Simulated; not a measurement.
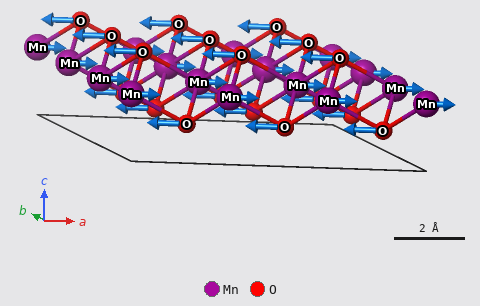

The lowest optical mode of a free-standing layer of MnO₂ (a generated structure), space group P-3m1 (No. 164), at the zone centre. Displacements are drawn as blue arrows; their common scale and sign are arbitrary. Style: ball-and-stick. Shown: the 3 × 3 repeat of the cell, outlined in the plane, without the vacuum, slightly off an axis.

These are results of an electronic-structure code, DFT PBE, scalar-relativistic, plane waves, PAW, not measurements. Settings: plane-wave cutoff 420 eV; k-point mesh 12 × 12 × 1; occupations gaussian; smearing width 0.02 eV; collinear spin.

Frequencies are those without the non-analytic (LO–TO) term.

Question: Is this crystal at a minimum with respect to the drawn distortion?

Answer: Yes: this softest mode has a real frequency, and so have all others here. That speaks for this wave vector alone: the rest of the zone isn't judged here. This is the E_u mode (doubly degenerate; one member of the set is drawn) at 12.1 THz, the lowest optical level, infrared-active by symmetry. The O sublattice moves against the Mn sublattice, along a of the drawn cell; it stretches short Mn–O bonds (1.92 Å); the kinetic energy is shared as O 63 %, Mn 37 %.

Cost: the PBE phonon run behind this took 3.1 min (wall time) on one thread of Arm Neoverse V1, with a peak memory of 1.1 GiB. Launch command: `dft run input.yaml --threads 1 --pin off --max-ram 2048MiB --backend cpu --events-out ev --progress --plain --runs-dir out`. The host was shared with other jobs. The program was a development build.
